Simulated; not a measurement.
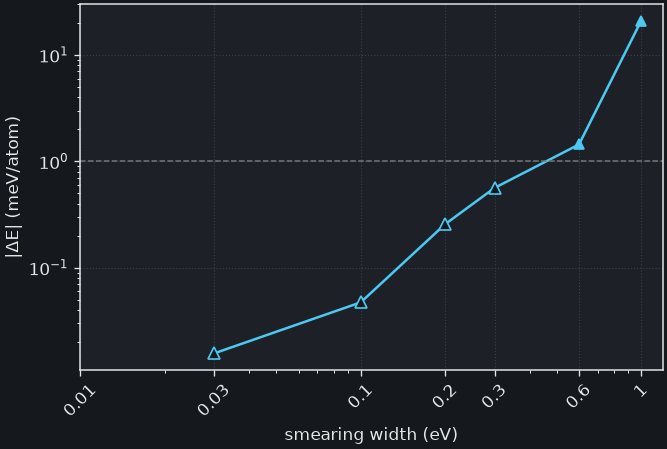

Scan of the smearing width.
- system: Sn (Fd-3m, 2 atoms in the cell)
- method: DFT, LDA (PW92), plane waves (420 eV) with PAW, scalar-relativistic; 9×9×9 k-mesh, Methfessel–Paxton smearing
ΔE is the free energy less its value at the smallest setting, 0.01 eV.
Dashed lines or grey bands mark the tolerance: 1 meV/atom.
On logarithmic panels, open markers lie below the reference value and filled ones above.

What is enough for the free energy to 1 meV/atom?

Answer. The free energy is within 1 meV/atom of the smallest setting's value from 0.3 eV down. It is off by 21 meV/atom at 1 eV and 1.4 meV/atom at 0.6 eV.

Time and hardware: 7 timed runs behind this (inputs of 2 atoms) needed 0.6 to 0.94 s of wall time each (median 0.67 s), on 2 threads of Intel Xeon 6975P-C (Granite Rapids). The hosts were shared, and the program was a development build.
